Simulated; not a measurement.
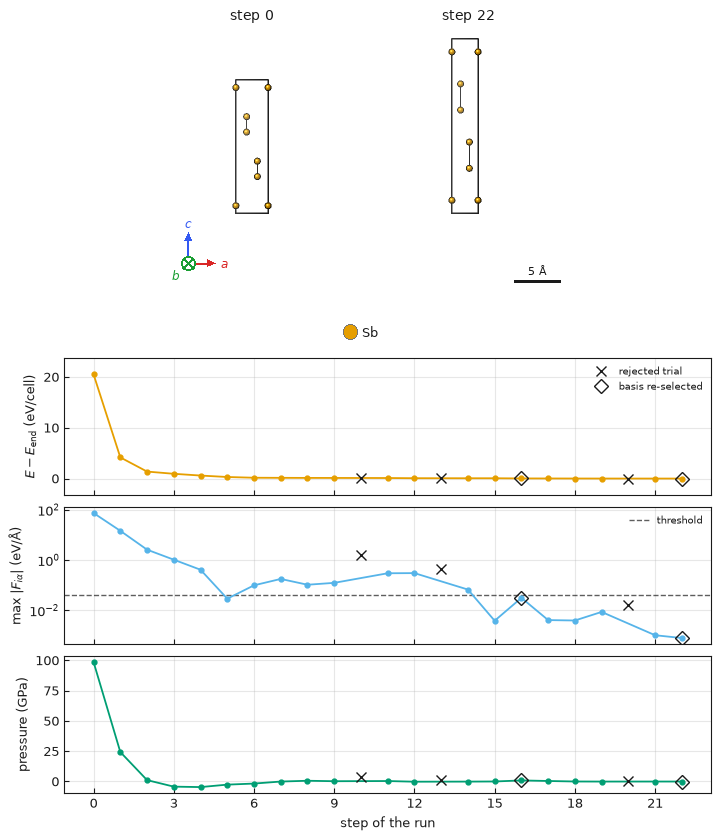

First and last geometry of a relaxation of a crystal of Sb (built on the O_166 type) (coarse preliminary run), with the history of the run. Style: ball-and-stick. Shown: the conventional cell (3 times the calculation's cell), along the b axis. Lengths and directions refer to the drawn axes.

Case: O type (R-3m, No. 166).

Computed with DFT PBE, scalar-relativistic, plane waves, PAW.

Input file:
```yaml
crystal:
  lattice:
    - [2.0309691247, 1.1725805708, 4.8632850834]
    - [-2.0309691247, 1.1725805708, 4.8632850834]
    - [0.0, -2.3451611417, 4.8632850834]
  atoms:
    - { symbol: Sb, position: [0.0577, 0.0577, 0.0577] }
    - { symbol: Sb, position: [0.9423, 0.9423, 0.9423] }
basis:
  ecutwfc: 420
kpoints:
  mp_grid: { grid: [6, 6, 6] }
hamiltonian:
  xc: pbe
scf:
  occupations: { method: gaussian, width: 0.1 }
  lower_state_search: "off"
output:
  forces: true
  stress: true
  eigenvalues: true
relax:
  adjacent_minimum: "off"
  f_tol: 0.04
  max_steps: 70
  cell: { stress_tol: 0.4 }
```

**Read the history and describe the run.**

It converged. The energy falls by 20.504 eV per cell of the calculation in 17 accepted moves (22 points after the start). The largest force component goes from 75 to 0.0008 eV/Å. Pressure: 98.60 GPa at the start and −0.06 GPa at the end. The line search rejected the trial steps at points 10, 13, 20 of the run, counted from 0. At 2 points the geometry stayed and the basis and grid were re-selected for the new cell (energy shift of 34.2 meV per cell of the calculation at most each time). The largest moves relative to the cell, 0.33 Å, are those of Sb1 and Sb2. Sb2 goes along −c. The volume changes by −13.6 %, with a = b 4.062 → 3.303 Å (−18.7 %), c 14.590 → 19.077 Å (+30.8 %). Among the contacts that change: Sb1–Sb2 1.684 → 2.865 Å. The space group stays R-3m (No. 166). The run took of the order of 50 core-seconds on a shared host.
